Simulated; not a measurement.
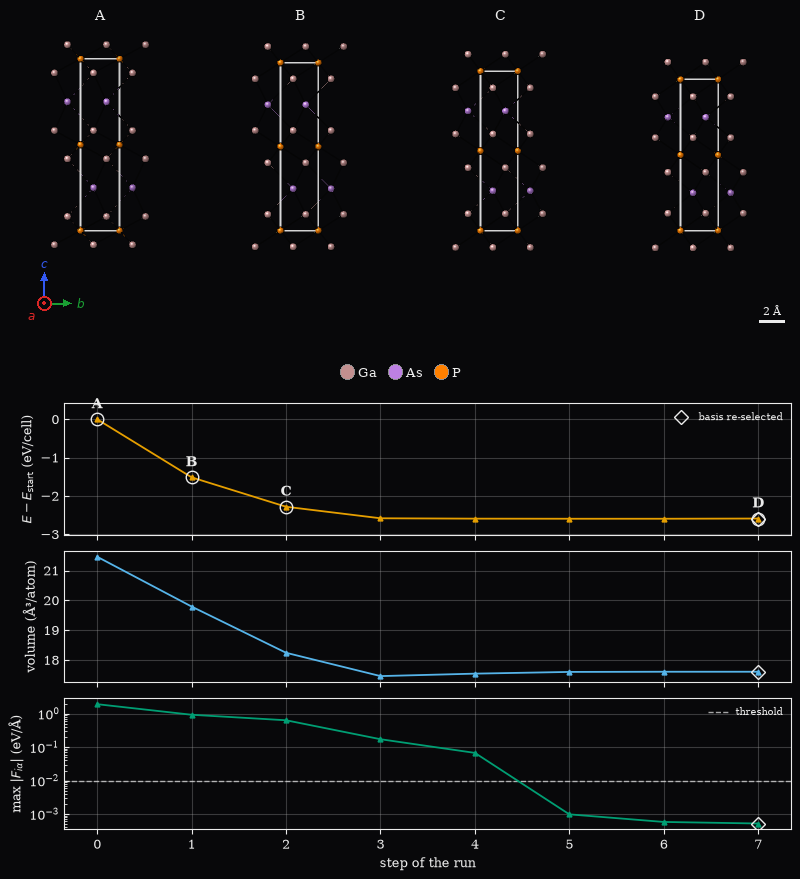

Frames of a relaxation of a crystal of Ga₂AsP (built on the Ca2IN-194 type type), marked on the history of the run. Style: ball-and-stick. Shown: the cell of the calculation, along the a axis.

Theory: DFT, PBEsol, plane waves, PAW. Settings: plane-wave cutoff 420 eV; k-point mesh 6 × 6 × 2; occupations fermi dirac; smearing width 0.03 eV; no spin polarisation; cell and atoms relaxed; force threshold 0.01 eV/Å; at most 120 steps.

Question: Describe the path.

Answer: The largest moves relative to the cell, 0.40 Å, are those of Ga atoms. As and P stay in place. Cell: a = b 3.733 → 3.604 Å (−3.5 %), c 14.229 → 12.526 Å (−12.0 %). Volume −18.0 %. Near-neighbour distances that change, for instance: As–Ga 3.215 → 2.685 Å, Ga–P 2.453 → 2.527 Å. Bond angles that change, for instance: Ga–P–Ga 80.9° → 89.0°, Ga–P–Ga 99.1° → 91.0°, P–Ga–P 99.1° → 91.0°. The space group stays P6_3/mmc (No. 194). The energy falls by 2.588 eV per cell of the calculation in 6 accepted moves (7 points after the start). The largest force component goes from 1.9 to 0.00052 eV/Å. Pressure: −4.40 GPa at the start and −0.01 GPa at the end. The SCF was repeated once at an unchanged geometry on a basis and grid sized afresh for the cell, which shifted the energy by 5.4 meV per cell of the calculation at most. From step 0 to 1: Ga atoms move most (0.19 Å), volume −7.8 %, energy −1.514 eV per cell of the calculation. From step 1 to 2: Ga atoms move most (0.12 Å), volume −7.8 %, energy −0.767 eV per cell of the calculation. From step 2 to 7: Ga atoms move most (0.11 Å), volume −3.5 %, energy −0.307 eV per cell of the calculation.

```tsv
step	E − E(0), meV/atom	largest force component, eV/Å	pressure, GPa	volume, Å³/atom	note
0	0.00	1.9233	-4.40	21.461	
1	-189.26	0.9288	-4.46	19.793	
2	-285.13	0.6359	-1.72	18.244	
3	-322.71	0.1725	0.92	17.463	
4	-323.92	0.0673	0.41	17.545	
5	-324.23	0.0010	0.04	17.603	
6	-324.23	0.0006	0.00	17.609	
7	-323.55	0.0005	-0.01	17.609	same geometry, new basis
```

Timing: the PBEsol relaxation behind this (8 atoms in its input) needed 29 s on 2 threads of AMD EPYC 7R13 (Zen 3), with a peak memory of 0.69 GiB. The command was `dft run input.yaml --threads 2 --pin off --max-ram 29491MiB --backend cpu --events-out ev --progress --plain --runs-dir out`. The host was shared, so the time is rough. The program was a development build.
